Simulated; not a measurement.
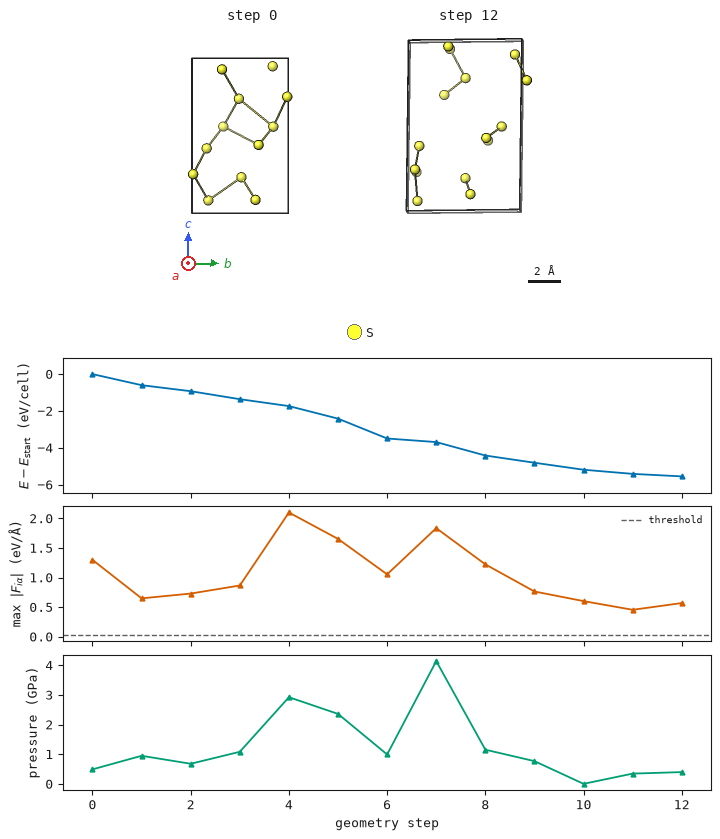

First and last geometry of a relaxation of solid S (a generated structure, set up in P1) (coarse preliminary run), with the history of the run. A ball-and-stick model of the cell of the calculation, seen along the a axis.

Computed with an electronic-structure code, DFT PBE, scalar-relativistic, plane waves, PAW. Set-up: plane-wave cutoff 420 eV; k-point mesh 6 × 4 × 2; occupations gaussian; smearing width 0.2 eV; no spin polarisation; cell and atoms relaxed; force threshold 0.025 eV/Å; at most 60 steps.

Question: What do the curves and the structures tell?

Answer: The run was cut off at its time limit before the relaxation converged, so the last structure is only a point on the way. The atom that moves furthest relative to the cell is an S atom (1.43 Å along [−1 0 3]). The drawn cell changes as follows: a 3.540 → 4.163 Å (+17.6 %), b 6.118 → 7.212 Å (+17.9 %), c 9.889 → 10.908 Å (+10.3 %), α 90.1° → 88.7°, β 87.4° → 82.6°, γ 89.8° → 92.7°; the volume changes by +51.6 %. Some distances before and after: S–S 2.369 → 4.468 Å, S–S 2.466 → 4.319 Å, S–S 2.509 → 4.128 Å, S–S 2.539 → 4.040 Å. New near contacts form: S–S (2.87 → 2.26 Å). Near contacts open: S–S (2.37 → 4.47 Å), S–S (2.47 → 4.32 Å), S–S (2.51 → 4.13 Å), S–S (2.54 → 4.04 Å). Among the angles between lasting bonds that change: S–S–S 98.6° → 124.9°, S–S–S 82.1° → 104.7°, S–S–S 89.9° → 104.4°. The space group stays P1 (No. 1). The energy falls by 5.550 eV per cell of the calculation in 12 geometry steps. Largest force component: 1.3 eV/Å at the start, 0.57 eV/Å at the end. Pressure: 0.49 GPa at the start and 0.40 GPa at the end.

Time and hardware: the PBE cell relaxation behind this (12 atoms in its input) was stopped at its time limit after 5.3 min of wall time on one thread of Arm Neoverse V2, with a peak memory of 0.48 GiB. Launch command: `dft run input.yaml --threads 1 --pin off --max-ram 2560MiB --backend cpu --events-out ev --progress --plain --runs-dir out`. The host was shared, and the program was a development build.
